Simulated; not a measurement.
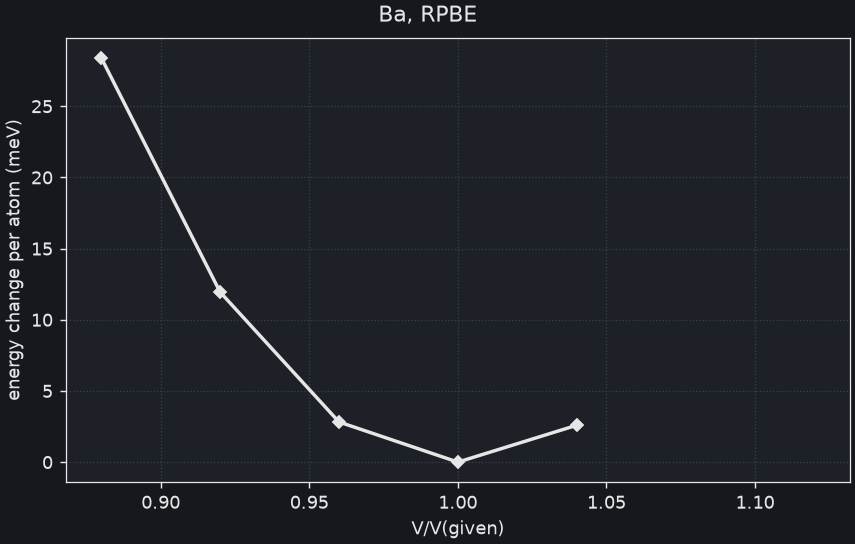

The figure shows the energy change per atom against V/V(given) for Ba, space group Im-3m (No. 229).

Cell as given: a = 4.461 Å, b = 4.461 Å, c = 4.461 Å, α = 109.47°, β = 109.47°, γ = 109.47°; 1 atom.

Method: plane-wave DFT, scalar-relativistic PAW made under PBE with cores redone for the functional, no dispersion; the given relaxed cell is scaled uniformly, energy at zero smearing counts from the unscaled cell, pressure at the given Fermi-Dirac smearing is positive in compression. Level: RPBE, no spin polarisation.

```json
{"setting": "wave cutoff", "value": "420 eV"}
{"setting": "smearing width", "value": "0.1 eV"}
{"setting": "k mesh", "value": "14×14×14"}
```

V(given) is 68.34 Å³/atom.

The points at V/V(given) 1.08 and 1.12 are left out of the plot. What values does the calculation give there?

```
V/V(given)  energy change per atom (meV)
      1.08                          9.81
      1.12                         20.99
```

Run times: 7 timed runs behind this (RPBE equation of state) took 4 to 6.8 s of wall time each (median 4.7 s), on one thread (processor not recorded). The program was a development build.
